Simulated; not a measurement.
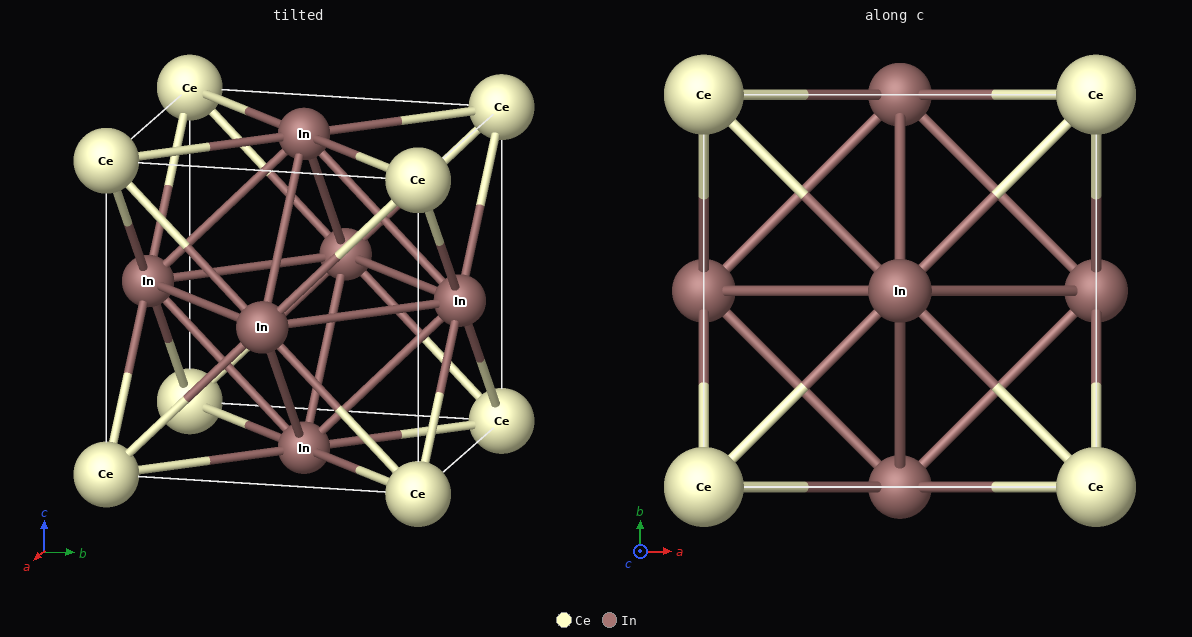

We look at a ball-and-stick model of the crystal slightly off an axis and along the c axis. One conventional unit cell is framed, with atoms on its boundary repeated. Cell: a = 4.766 Å, b = 4.766 Å, c = 4.766 Å, α = 90.00°, β = 90.00°, γ = 90.00°.

Summary of the structure:

- Chemical formula CeIn$_{3}$.
- Its lattice is primitive cubic, its space group Pm-3m (No. 221).
- This arrangement goes by the name Cu₃Au (L1₂) type.
- The cell has 4 atoms, namely 1 Ce, 3 In.
- Each Ce is bonded to twelve In in a cuboctahedral arrangement at about 3.4 Å. Each In atom has eight In and four Ce in a cuboctahedral arrangement (about 3.4 Å to In, 3.4 Å to Ce) around it.
- The bonds build a three-dimensional framework.

The structure was taken from a structure type known for this compound. Earlier steps of the study may have refined or changed the cell and positions. An electronic-structure calculation with the program was run on it.

The PBE+U single point behind this (8 atoms in its input) took 32 s (wall time) on 2 threads of Arm Neoverse V1, with a peak memory of 1 GiB. The host was shared, and the program was a development build.
